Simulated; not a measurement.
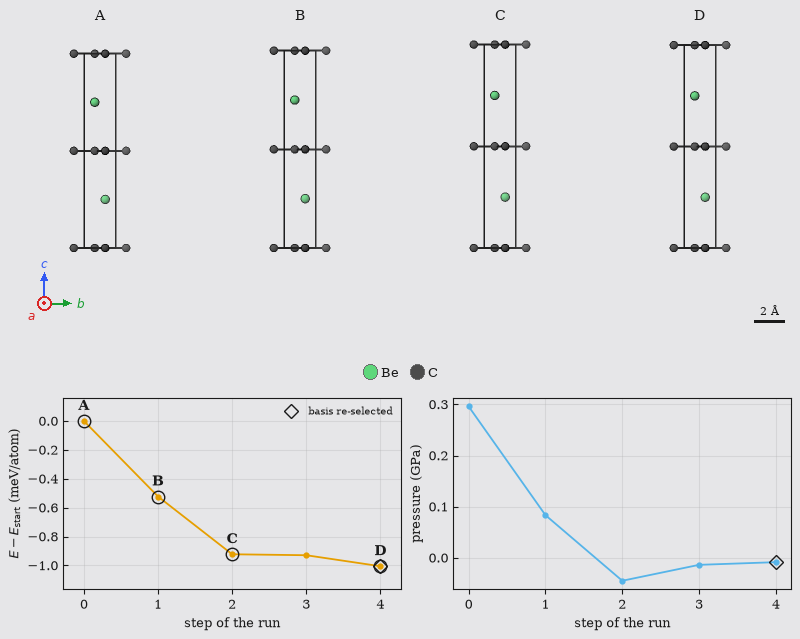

Frames of a relaxation of a crystal of BeC$_{2}$ (built on the 2H molybdenite_194 type), marked on the history of the run. The picture is a ball-and-stick view of the cell of the calculation, seen along the a axis.

Case: 2H molybdenite type (P6_3/mmc, No. 194).

Computed with DFT r2SCAN, scalar-relativistic, plane waves, PAW.

The input:
```yaml
crystal:
  lattice:
    - [2.4218569033, 0.0, 0.0]
    - [-1.2109284517, 2.0973896026, 0.0]
    - [0.0, 0.0, 12.9899091696]
  atoms:
    - { symbol: Be, position: [0.3333333333, 0.6666666667, 0.25] }
    - { symbol: Be, position: [0.6666666667, 0.3333333333, 0.75] }
    - { symbol: C, position: [0.3333333333, 0.6666666667, 0.5000260837] }
    - { symbol: C, position: [0.6666666667, 0.3333333333, 2.60837e-05] }
    - { symbol: C, position: [0.3333333333, 0.6666666667, 0.9999739163] }
    - { symbol: C, position: [0.6666666667, 0.3333333333, 0.4999739163] }
basis:
  ecutwfc: 500
kpoints:
  mp_grid: { grid: [18, 18, 4] }
hamiltonian:
  xc: r2scan
scf:
  occupations: { method: gaussian, width: 0.1 }
output:
  forces: true
  stress: true
  eigenvalues: true
relax:
  adjacent_minimum: "off"
  f_tol: 0.01
  max_steps: 80
  cell: { stress_tol: 0.05 }
```

Command:
```bash
dft run input.yaml --threads 1 --pin off --max-ram 2560MiB --backend cpu --events-out ev --progress --plain --runs-dir out
```

Question: What happens along the run?

Answer: No atom moves by more than 0.005 Å relative to the cell. Cell: a = b unchanged at 2.422 Å, c 12.990 → 13.564 Å (+4.4 %). Volume +4.4 %. The space group stays P6_3/mmc (No. 194). The energy falls by 1.0 meV per atom in 3 accepted moves (4 points after the start). The largest force component goes from 0.0029 to 0.00023 eV/Å. Pressure: 0.30 GPa at the start and −0.01 GPa at the end. At 1 point the geometry stayed and the basis and grid were re-selected for the new cell (energy shift of 0.1 meV per atom at most each time). Energy changes below include the shifts from bases selected anew. From step 0 to 1: volume +1.6 %, energy −0.5 meV per atom. From step 1 to 2: volume +3.1 %, energy −0.4 meV per atom. From step 2 to 4: volume −0.3 %, energy −0.1 meV per atom.

```
step  E − E(0), meV/atom  largest force component, eV/Å  pressure, GPa  volume, Å³/atom                      note
   0                0.00                         0.0029           0.30           10.997                          
   1               -0.52                         0.0040           0.08           11.170                          
   2               -0.92                         0.0025          -0.04           11.512                          
   3               -0.93                         0.0002          -0.01           11.481                          
   4               -1.01                         0.0002          -0.01           11.481  same geometry, new basis
```

Timing: the r2SCAN cell relaxation behind this (6 atoms in its input) took 85 s of wall time on one thread of Arm Neoverse V1, with a peak memory of 0.55 GiB. The host was shared with other jobs. The program was a development build.
